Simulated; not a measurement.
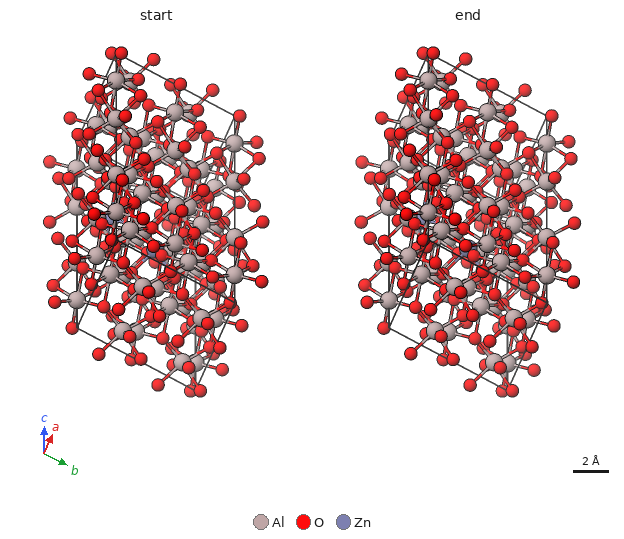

The structure of a defect cell of composition Al46O72Zn2 before (left) and after (right) a relaxation, at one scale.

A ball-and-stick model of the cell of the calculation, seen from a free direction.

The calculation used DFT, PBEsol, PAW, plane waves. Settings: plane-wave cutoff 420 eV; k-point mesh 1 × 1 × 1; mesh shifted by (0.25, 0.25, 0.25); no spin polarisation; atoms relaxed in a fixed cell; force threshold 0.03 eV/Å; at most 80 steps.

> Summarise the run.

The largest move is that of an O atom, 0.14 Å roughly along [2 3 0]. Largest moves by element: O 0.14 Å, Zn 0.09 Å, Al 0.06 Å. The lattice vectors keep their values. Near-neighbour distances that change, for instance: O–Zn 1.940 → 2.120 Å, O–Zn 1.961 → 2.129 Å, O–Zn 1.811 → 1.945 Å, O–Zn 2.000 → 2.124 Å. Among the angles between lasting bonds that change: O–Al–O 85.2° → 91.9°, O–Zn–O 164.8° → 158.3°, O–Al–O 87.9° → 94.4°. Over 4 geometry steps the energy falls by 2.423 eV per cell of the calculation. The largest force component goes from 2.7 to 0.014 eV/Å. Cost: 6.8 s on 1 × NVIDIA GB200 with 8 threads of Arm Neoverse-V2, peak memory 1.9 GiB.
